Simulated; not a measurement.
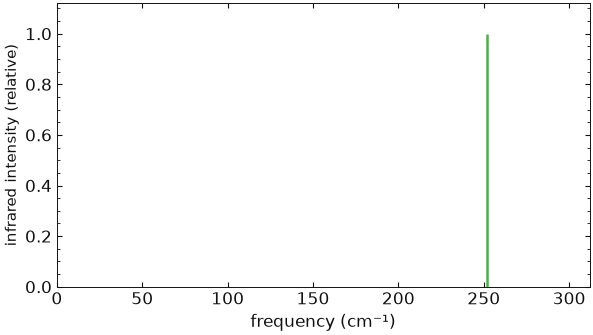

Plotted: infrared spectrum of the zone-centre phonons. The spectrum is scaled to its strongest line. These are zero-field (TO) frequencies; inactive modes don't show.

How it was computed, with an electronic-structure code: perturbation theory at the zone centre of a relaxed insulator, optical modes (intensities summed over a level), dielectric tensors and Born charges, a negative frequency is imaginary, spin-unpolarised plane waves. Level: PBEsol.

For which of these solids was it computed?
A. MgF₂, Fm-3m (No. 225), 10.0 Å³/atom
B. HfO₂, P4_2/mnm (No. 136), 12.5 Å³/atom
C. Si₃N₄, P6_3/m (No. 176), 10.5 Å³/atom

A, MgF₂: strongest line at 251.8, highest clear line at 251.8 cm⁻¹. The others give: Si₃N₄, strongest line at 879.0, highest clear line at 879.0 cm⁻¹; HfO₂, strongest line at 269.9, highest clear line at 454.1 cm⁻¹.

For HfO₂, limits of the calculation: empty bands loosely converged; response not fully shown to be converged on the k mesh; reference bands not vouched for.

For Si₃N₄, limits of the calculation: empty bands loosely converged; response not fully shown to be converged on the k mesh; reference bands not vouched for.

Time and hardware: 3 timed runs behind this (PBEsol phonon) took 3.7 s to 2.8 min of wall time each, on 2 threads of AMD EPYC 7R13 (Zen 3), plus one NVIDIA H100 GPU for 2 of the runs. The hosts were shared, so the times are rough. The program was a development build.
